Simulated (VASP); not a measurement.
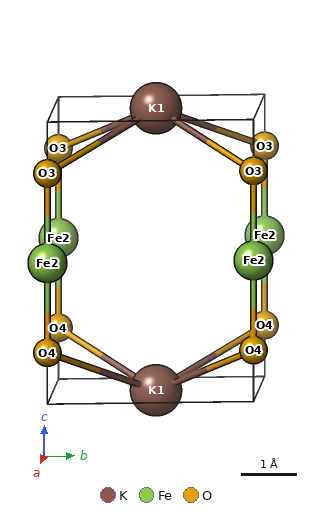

Solid KFeO2 (a generated structure, set up in Cmmm), before the relaxation. The picture is a ball-and-stick view of the cell of the calculation, seen from a free direction.

The run lets cell and atoms move.

Level of theory: VASP 6.6.1, Kohn-Sham DFT of a periodic cell, PBE, VASP PAW PBE potentials, recommended.

The input:
```
PREC = Normal
ENCUT = 520
EDIFF = 1E-4
ISMEAR = 0
SIGMA = 0.15
LREAL = F
LASPH = T
NELM = 60
ALGO = Fast
ISIF = 3
LWAVE = F
LCHARG = F
ISPIN = 2
MAGMOM = 0 3 0 0
LORBIT = 11
LMAXMIX = 4
GGA = PE
IBRION = 2
NSW = 24
EDIFFG = -0.08
```

Launched with:
```bash
cat potpaw_PBE.64/K_sv/POTCAR potpaw_PBE.64/Fe/POTCAR potpaw_PBE.64/O/POTCAR > POTCAR
mpirun -np 1 vasp_std > vasp.out
```

The structure:
```
K Fe O
1.0
     2.47600   -2.90194    0.00000
     2.47600    2.90194    0.00000
     0.00000    0.00000    5.23069
K Fe O
1 1 2
Direct
  0.50000 0.50000 0.00000
  0.00000 0.00000 0.50000
  0.00000 0.00000 0.81785
  0.00000 0.00000 0.18215
```

Question: Predict the outcome.

Answer: The largest moves relative to the cell, 0.35 Å, are those of O3 and O4. O3 goes along −c. K and Fe stay in place. The volume changes by −6.9 %, with a = b 3.815 → 3.320 Å (−13.0 %), c 5.231 → 6.355 Å (+21.5 %), γ 99.1° → 91.9°. Near-neighbour distances that change, for instance: K1–K1 3.815 → 3.320 Å, K1–O3 3.054 → 2.820 Å, K1–O3 (another image) 2.653 → 2.755 Å, Fe2–O3 1.663 → 1.674 Å. Among the angles between lasting bonds that change: K1–O4–K1 143.6° → 115.6°, K1–O4–K1 137.9° → 113.8°, K1–O4–Fe2 108.2° → 122.2°. The space group stays Cmmm (No. 65). The energy falls by 363 meV per atom in 23 geometry steps. The largest force component goes from 0.66 to 0.042 eV/Å. The pressure goes from 7.02 to −0.17 GPa. It ran on 1 thread of Intel(R) Xeon(R) Platinum 8488C (Sapphire Rapids) (shared host).

Step by step:

```csv
step,"E − E(0), meV/atom","largest force component, eV/Å","pressure, GPa","volume, Å³/atom"
0,0.00,0.6593,7.02,18.792
1,-86.52,3.1858,-5.18,21.023
2,-103.92,2.7186,-1.90,20.326
3,-261.54,1.7743,-2.59,21.024
4,-307.49,0.2329,-1.90,21.452
5,-310.04,0.2632,-1.13,21.571
6,-323.66,0.2939,-3.07,21.229
7,-324.11,0.4312,-3.81,21.103
8,-332.39,0.2484,-3.63,20.625
9,-345.47,0.3772,-2.20,19.205
10,-345.97,0.4813,-2.05,18.974
11,-345.43,0.7168,-1.29,18.515
12,-346.04,0.5509,-1.64,18.835
13,-346.04,0.4987,-1.46,18.911
14,-350.48,0.4857,-1.71,18.700
15,-357.99,0.3985,-1.02,18.245
16,-362.63,0.1606,0.71,17.356
17,-362.91,0.1732,1.04,17.460
18,-361.81,0.3076,0.16,17.849
19,-362.78,0.2504,0.16,17.631
20,-362.91,0.2318,0.11,17.550
21,-362.92,0.2111,0.31,17.505
22,-361.84,0.4566,-0.93,17.496
23,-363.34,0.0425,-0.17,17.502
```

After the run, drawn alike:

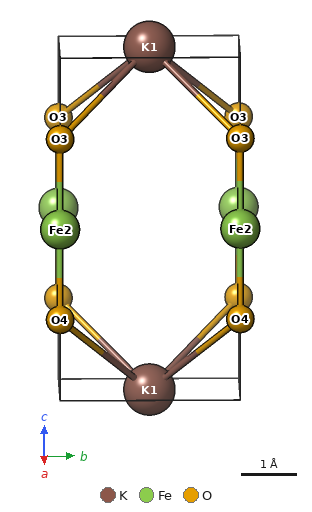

Limits of the set-up: only the magnetic order of this start and cell was tried (total moment 2.5 μB per cell).

The PBE cell relaxation behind this (4 atoms in its input) took 3.8 min of wall time on one MPI rank of Intel Xeon Platinum 8488C (Sapphire Rapids). The machine was shared, so the time is rough.
